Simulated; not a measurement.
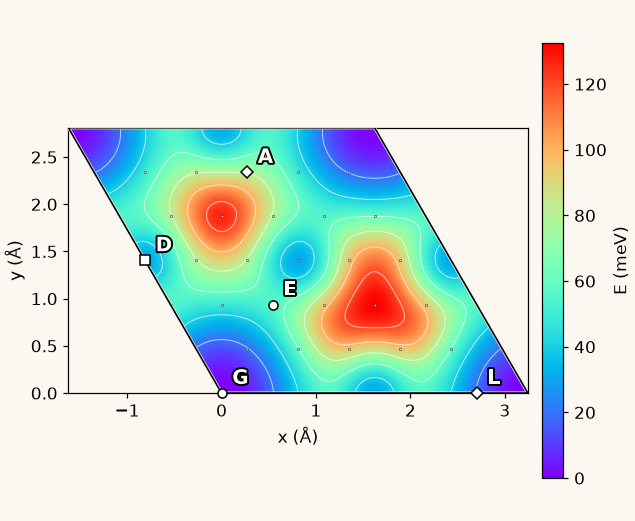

Pt on a two-dimensional sheet of WSe₂ of the 1T type (3 atoms of substrate and one adsorbate in a 1 × 1 cell). Pt is moved over the surface cell; relaxed at each place: the height of the adsorbate's atoms; substrate rigid; the origin of the map has the adsorbate above Se2. Places are given modulo a cell vector. The map is drawn in real space over the plane of the surface. Grid: 6 × 6 points; 10 points were computed and 26 follow by symmetry. Energies are in meV, from the lowest grid point. With one adsorbate in each 1 × 1 cell, its nearest image is 3.2 Å away, so neighbouring adsorbates interact. These are results of DFT PBE+D3(BJ), scalar-relativistic, plane waves, PAW, not measurements. Settings: cutoff 420 eV, k-mesh 9×9×1, gaussian smearing 0.1 eV, spin-polarised.

Drawn: a smooth colour map with a few white contour lines, dots at the grid points, the outline of one cell of the plane, lettered points. Between grid points the surface is interpolated.

Is D the lowest point of the computed grid?

Answer. No. D lies 31 meV above the lowest grid point, which is at the top site over a surface Se atom, (0/6, 0/6) of the cell vectors. It is a local minimum.

What kind of point is each of D, E, G: minimum, saddle, maximum or slope?

Answer. D: minimum; E: saddle point; G: minimum. (In these two coordinates alone; a stationary point may lie a little off the grid point.)

Rank the lettered points by energy, lowest first.

Answer. G (0 meV), L (19 meV), D (31 meV), E (55 meV), A (79 meV).

PAW datasets: the set soft_1.

Time and hardware: the run behind this (4 atoms in its input) needed 24 min of wall time on 2 threads of Arm Neoverse N1. The command was `dft run input.yaml --threads 2 --pin off --max-ram 6144MiB --backend cpu --events-out ev --progress --plain --runs-dir out`. The host was shared, and the program was a development build.
